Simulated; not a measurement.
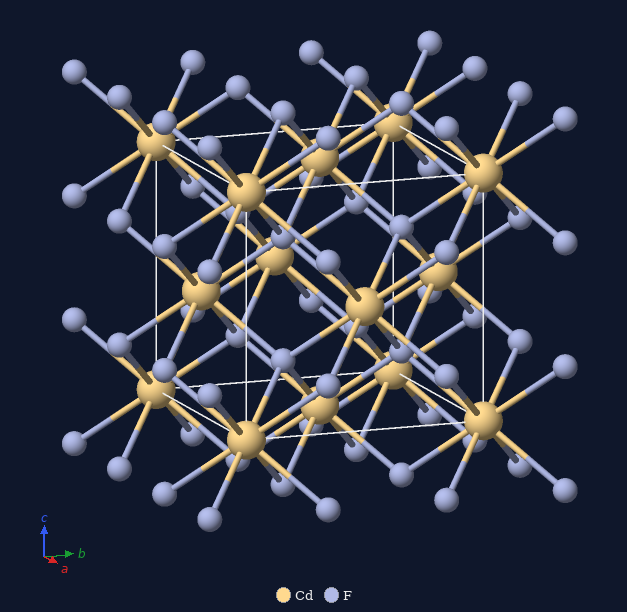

Ball-and-stick drawing of the structure, looking slightly off an axis. One conventional unit cell is framed, with atoms on its boundary repeated. The bonded neighbours beyond the faces are included.

CdF$_{2}$, fluorite (CaF₂ type), space group Fm-3m (No. 225), a = 5.091 Å, b = 5.091 Å, c = 5.091 Å, α = 90.00°, β = 90.00°, γ = 90.00°. The cell started as a structure type filled with these elements by a generator (whether the compound takes this form wasn't checked). The cell was then strained or its atoms displaced on purpose. An electronic-structure calculation with the program was run on it.

This one geometry was computed with an electronic-structure code (DFT, plane waves, PAW) at three levels of theory: r2SCAN, HSE06 and PBE. It was relaxed with r2SCAN and then strained.

**Which level gives the highest pressure at this volume, and what does that say about its equilibrium volume?**

Highest: PBE (35.3 GPa), which points to the largest equilibrium volume. Lowest, with the smallest volume: r2SCAN (28.9 GPa). Levels within 0.5 GPa of each other can't be told apart.

**How does the band gap change with the level of theory?**

PBE: a gap of 3.73 eV, indirect; r2SCAN: a gap of 4.43 eV, indirect; HSE06: a gap of 5.89 eV, indirect.

**Collect the results in a table.**

| level | cutoff (eV) | k-mesh of the run's cell | gap (eV) | pressure (GPa) |
| --- | --- | --- | --- | --- |
| r2SCAN | 500 | 8×8×8 | 4.43 | 28.9 |
| HSE06 | 420 | 6×6×6 | 5.89 | 30.2 |
| PBE | 420 | 8×8×8 | 3.73 | 35.3 |

Gaps are taken on the k-mesh, the band path or extra points of each run.

Wall times with 3 atoms in the input: PBE single point, 0.86 s; r2SCAN single point, 2.2 s; HSE06 single point, 31 s. They ran on 4 threads of Arm Neoverse N1. Launch command: `dft run input.yaml --threads 4 --pin off --max-ram 3686MiB --backend cpu --events-out ev --progress --plain --runs-dir out`. This isn't a like-for-like benchmark. The hosts were shared with other jobs. The program was a development build.
